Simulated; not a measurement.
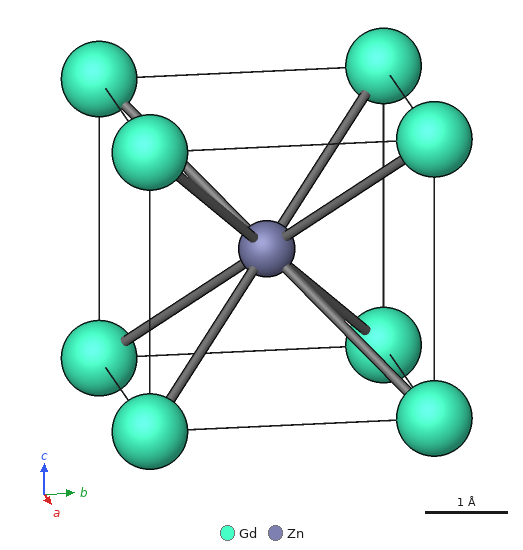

Structure drawing (ball-and-stick), viewed slightly off an axis. Atoms at the boundary of the conventional unit cell (the box) are drawn once for each face, edge or corner they touch.

Treated as bonds: Gd–Zn up to 3.45 Å (cut-off distances).

Question: What ratio of elements does the structure have?

Answer: GdZn. The cell holds 1 Gd, 1 Zn, counting shared atoms by their share.

Question: Space group?

Answer: Pm-3m (No. 221), with Gd on 1a and Zn on 1b.

Question: Which textbook structure type do you recognise?

Answer: Caesium chloride (CsCl, B2) type.

Question: Which atoms are bonded to Zn?

Answer: Each Zn has eight Gd in a cubic arrangement at about 3.1 Å.

Provenance: a structure type known for this compound. The cell was then strained or its atoms displaced on purpose. It went into a calculation with the program.

A run of the r2SCAN single point behind this (2 atoms in its input) took 18 s (wall time) on 2 threads of Arm Neoverse V2, with a peak memory of 0.54 GiB. The host was shared, so the time is rough. The program was a development build.
